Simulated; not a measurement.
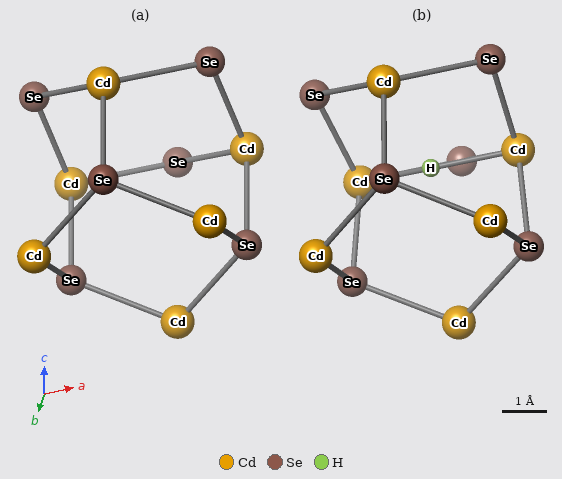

Left: perfect CdSe. Right: the same region with one point defect, after relaxing the atoms in a supercell of 96 sites. Style: ball-and-stick. Shown: the atoms within 3.8 Å of one point, from a free direction.

Method: DFT, PBEsol, PAW, plane waves. Set-up: plane-wave cutoff 420 eV; k-point mesh 1 × 1 × 1; mesh shifted by (0.25, 0.25, 0.25); collinear spin. Fermi-Dirac smearing of 0.01 eV. The axes drawn are those of the host's conventional cell.

What kind of defect was made?

An extra hydrogen atom is put between the host's atoms (an interstitial).

The charge state of the cell is 0.

What does the relaxation do around it?

The H atom starts at a place that has, in the undisturbed host, about 6 Se at 2.81 to 3.32 Å, 6 Cd at 2.81 to 3.31 Å around it and ends with 2 Cd at 2.06 to 2.10 Å. Of the host's atoms, a selenium atom moves furthest from its site, by 0.25 Å. The H atom itself moves about 1.05 Å from where it was put, the exact value depending on how a shift of the host is counted. The cell's net moment is 1.00 μB.

Cost: the run behind this (97 atoms in its input, 3 SCF iterations) took 92 s of wall time on one NVIDIA GB300 GPU, with 8 threads of Arm Neoverse V2. The machine was shared, so the time is rough. The program was a development build.
